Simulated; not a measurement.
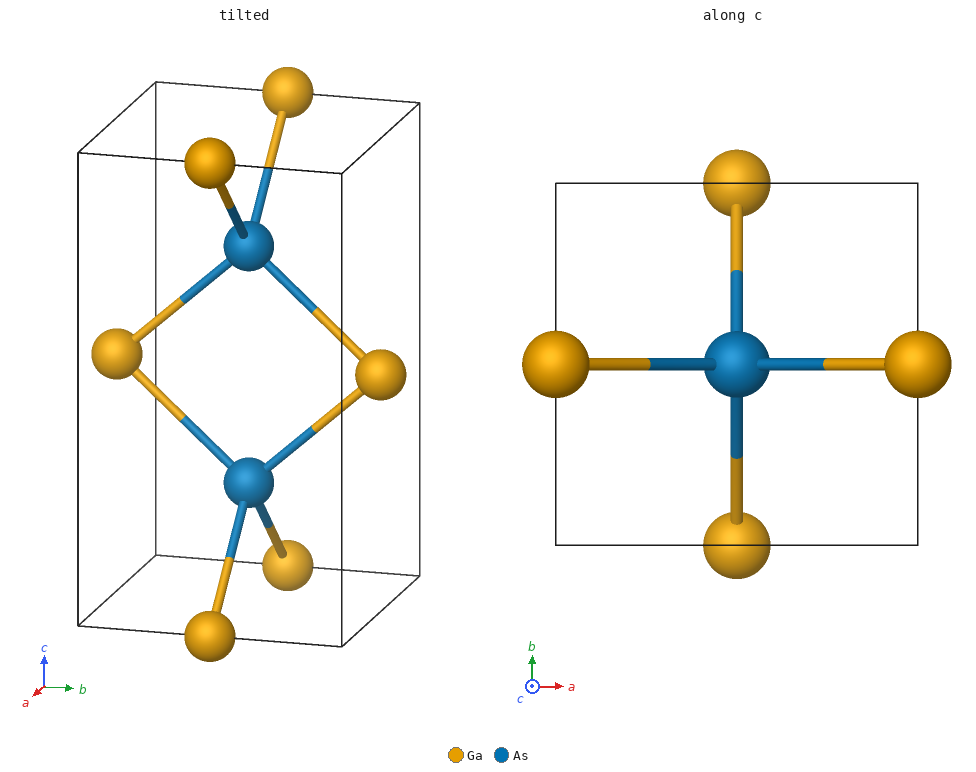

The image is a ball-and-stick drawing of a crystal, viewed slightly off an axis and along the c axis. Atoms at the boundary of the conventional unit cell (the box) are drawn once for each face, edge or corner they touch. Cell: a = 3.82 Å, b = 3.82 Å, c = 6.82 Å, α = 90.00°, β = 90.00°, γ = 90.00°.

The structure was taken from a structure type filled with these elements by a generator (whether the compound takes this form wasn't checked). Earlier steps of the study may have refined or changed the cell and positions. The program was used for an electronic-structure calculation on it.

> State composition, symmetry and coordination.

The material is GaAs. The atoms follow space group P4_2/mmc (No. 131); the Bravais lattice is primitive tetragonal. The cell comprises 2 formula units: 2 Ga, 2 As. The coordination shell of Ga holds four As in a distorted square planar arrangement at about 2.6 Å. Each As atom has four Ga in a distorted tetrahedral arrangement at about 2.6 Å around it. The bonds build a three-dimensional framework.

Electronic-structure method: DFT PBE, scalar-relativistic, plane waves, PAW. Parameters: a 420 eV plane-wave basis, a 12×12×8 grid in reciprocal space, Gaussian smearing of 0.1 eV, no spin polarisation.

> What is the electronic character?

No gap: in this calculation bands cross the Fermi level.

> Give the Bader charge of each element.

Ga +0.48 e; As -0.48 e.

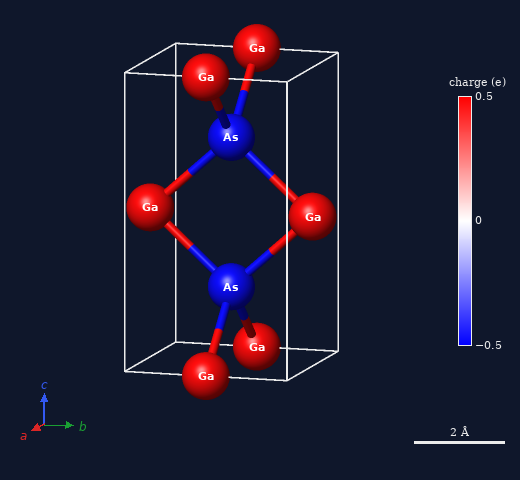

The atoms coloured by those charges. The run's cell of 4 atoms is drawn.

> Do the forces and the stress vanish for this geometry?

Yes. All forces vanish to within 0.01 eV/Å. The pressure is 0.0 GPa, close to zero.

The PBE single point behind this (4 atoms in its input) took 79 s on one thread of Intel Xeon Platinum 8488C (Sapphire Rapids), with a peak memory of 0.83 GiB. Launch command: `dft run input.yaml --threads 1 --pin off --max-ram 2048MiB --backend cpu --events-out ev --progress --plain --runs-dir out`. The host was shared with other jobs. The program was a development build.
